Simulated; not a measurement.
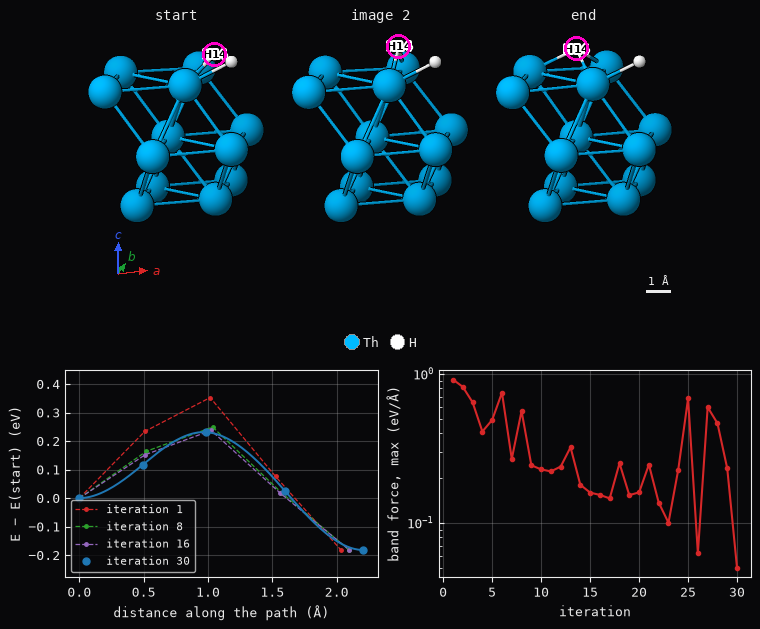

A nudged-elastic-band calculation for H2 on Th(111) (14 atoms in the cell). Images are numbered from 0 (start) to 4 (end). The plot follows the band through its iterations. The picture is a ball-and-stick view of the simulation cell, with the vacuum cut short (origin moved), seen slightly off an axis. The moving atom is ringed, with any periodic copies. Bonds to atoms that aren't drawn are left out.

All numbers below come from an electronic-structure code, DFT LDA, scalar-relativistic, plane waves, PAW. Run with plane-wave cutoff 420 eV; k-point mesh 4 × 4 × 1; Gaussian smearing 0.1 eV; 4 atoms held fixed; 3 movable images; climbing image; force threshold 0.05 eV/Å; iteration limit 39; spring constant 100.0 eV/Å²; optimiser FIRE.

**Did the band converge, and can the barrier be trusted?**

The run is converged, with reservations. The band converged in 30 iterations. The largest component of the band force went from 0.91 to 0.05 eV/Å. The climbing image converged on the top of the path. Its curvatures weren't checked. The spring constant is far from the usual few eV/Å², which spoils the spacing or the steps. The first iteration put the highest image at 0.353 eV. Forward barrier 0.232 eV, backward barrier 0.413 eV, with image 2 at the top; the reaction energy is −0.182 eV.

Limits of the set-up: the periodic images lie only 7.2 Å apart, so the values are limited by the cell's size.

The run took 26 min on 4 threads of Intel(R) Xeon(R) Platinum 8259CL CPU @ 2.50GHz (Skylake/Cascade Lake) (shared host), peak memory 3.1 GiB.
